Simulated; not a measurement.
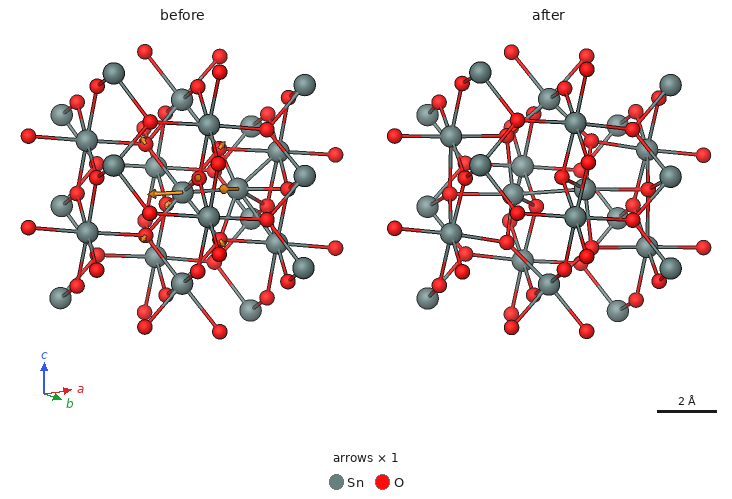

The structure of a defect cell of composition Sn25O48 (cell charge −1) before (left) and after (right) a relaxation, at one scale. The orange arrows give the displacements, at their true length.

A ball-and-stick model of the atoms within 5.8 Å of the atom that moves most (axes of the cell of the calculation (origin shifted)), seen from a free direction.

Level of theory: DFT, PBEsol, PAW, plane waves. Set-up: plane-wave cutoff 420 eV; k-point mesh 1 × 1 × 1; mesh shifted by (0.25, 0.25, 0.25); collinear spin; atoms relaxed in a fixed cell; force threshold 0.03 eV/Å; at most 80 steps.

### Describe what moved and what it gained.

A Sn atom moves most: 1.29 Å roughly along [−3 −1 0]. By element the largest moves are Sn 1.29 Å, O 0.34 Å. The lattice vectors keep their values. Near-neighbour distances that change, for instance: O–Sn 3.624 → 2.161 Å, O–Sn 2.056 → 3.278 Å, O–Sn 2.068 → 3.258 Å, O–Sn 1.937 → 3.055 Å. New near contacts form, among them: O–Sn (2.85 → 2.00 Å), O–Sn (3.62 → 2.16 Å). Near contacts open, among them: O–Sn (1.94 → 3.06 Å), O–Sn (2.06 → 3.28 Å), O–Sn (2.07 → 3.26 Å), O–Sn (2.10 → 3.19 Å). Bond angles that change, for instance: Sn–Sn–O 136.7° → 87.5°, Sn–O–Sn 166.3° → 118.0°, Sn–O–Sn 159.4° → 117.5°. The energy falls by 26.014 eV per cell of the calculation in 16 geometry steps. The largest force component goes from 32 to 0.0081 eV/Å.

Limits of the set-up: the cell is charged, on a uniform background, and energies carry no finite-size correction.

The PBEsol relaxation behind this (73 atoms in its input) took 16 s of wall time on one NVIDIA GB200 GPU, with 8 threads of Arm Neoverse V2. Launch command: `dft run in.yaml --threads 8 --pin off --max-ram 118750MiB --runs-dir r --events-out ev --progress --plain --backend cuda --devices 0, --max-vram 170GiB`. The host was shared, and the program was a development build.
